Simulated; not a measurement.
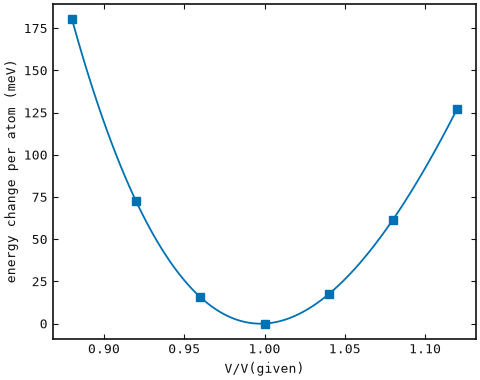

The plot gives the computed energy change per atom against V/V(given).

How it was computed, with an electronic-structure code: plane-wave DFT, scalar-relativistic PAW made under PBE with cores redone for the functional, no dispersion; the given relaxed cell is scaled uniformly, energy at zero smearing counts from the unscaled cell, pressure at the given Fermi-Dirac smearing is positive in compression. Level: LDA, no spin polarisation.

Q: For which of these solids was it computed?
A. Te, Fd-3m (No. 227), 42.9 Å³/atom
B. Mn, Im-3m (No. 229), 10.1 Å³/atom
C. Sc, Pm-3m (No. 221), 23.3 Å³/atom

A: B, Mn: energy change per atom from 0 meV to 181 meV, V0 10.11 Å³/atom, B0 330 GPa. The others give: Te, energy change per atom from 0.00 meV to 79.22 meV, V0 42.91 Å³/atom, B0 32.5 GPa; Sc, energy change per atom from 0.00 meV to 42.29 meV, V0 23.07 Å³/atom, B0 39.8 GPa.

For Mn, limits of the calculation: held non-magnetic: a magnetic state may lie lower.

Timing: 21 timed runs behind this took 0.53 to 1.9 s of wall time each (median 0.94 s), on 2 threads of Arm Neoverse V2 (where recorded). Some hosts were shared, and the program was a development build.
